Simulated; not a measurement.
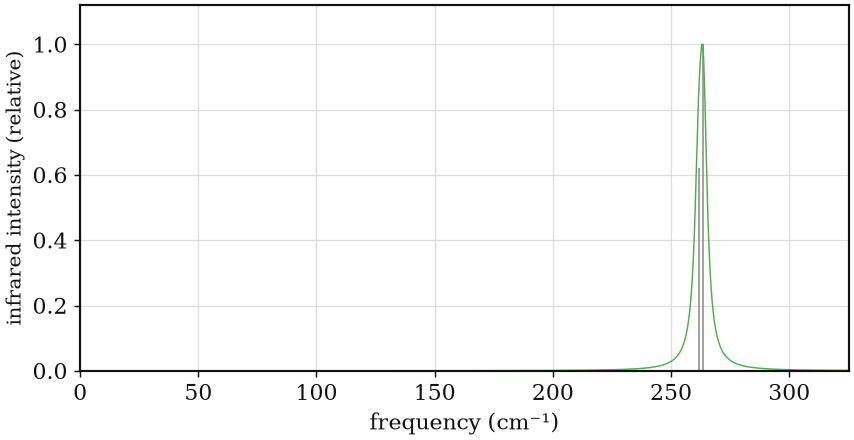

The figure shows the infrared spectrum of the zone-centre phonons for GaAs, space group P6_3mc (No. 186) (cell built by us, not taken from a database). Lines are broadened by Lorentzians of 4 cm⁻¹ full width; the spectrum is scaled to its strongest line. These are zero-field (TO) frequencies; inactive modes don't show.

Structure:
```cif
data_structure
_symmetry_space_group_name_H-M 'P 1'
_symmetry_Int_Tables_number 1
_cell_length_a 3.9902
_cell_length_b 3.9902
_cell_length_c 6.5671
_cell_angle_alpha 90.000
_cell_angle_beta 90.000
_cell_angle_gamma 120.000
_cell_volume 90.55
loop_
_atom_site_label
_atom_site_type_symbol
_atom_site_fract_x
_atom_site_fract_y
_atom_site_fract_z
_atom_site_occupancy
Ga1 Ga 0.33333 0.66667 0.00042 1
Ga2 Ga 0.66667 0.33333 0.50042 1
As1 As 0.33333 0.66667 0.37458 1
As2 As 0.66667 0.33333 0.87458 1
```

Calculation: perturbation theory at the zone centre of a relaxed insulator, optical modes (intensities summed over a level), dielectric tensors and Born charges, a negative frequency is imaginary, spin-unpolarised plane waves. Level: PBEsol.

periodic directions 3; potentials PAW; wave cutoff 420 eV; k mesh 6×6×4.

> Which are the strongest infrared lines?

The strongest infrared line is at 263.6 cm⁻¹, followed by 261.7 (62 % of it).

Keep in mind: field response not settled on the k mesh.

Timing: the PBEsol phonon run behind this took 4.7 min on 2 threads of Arm Neoverse V1, with a peak memory of 2.1 GiB. The command was `dft run input.yaml --threads 2 --pin off --max-ram 2211MiB --backend cpu --events-out ev --progress --plain --runs-dir out`. The host was shared, so the time is rough. The program was a development build.
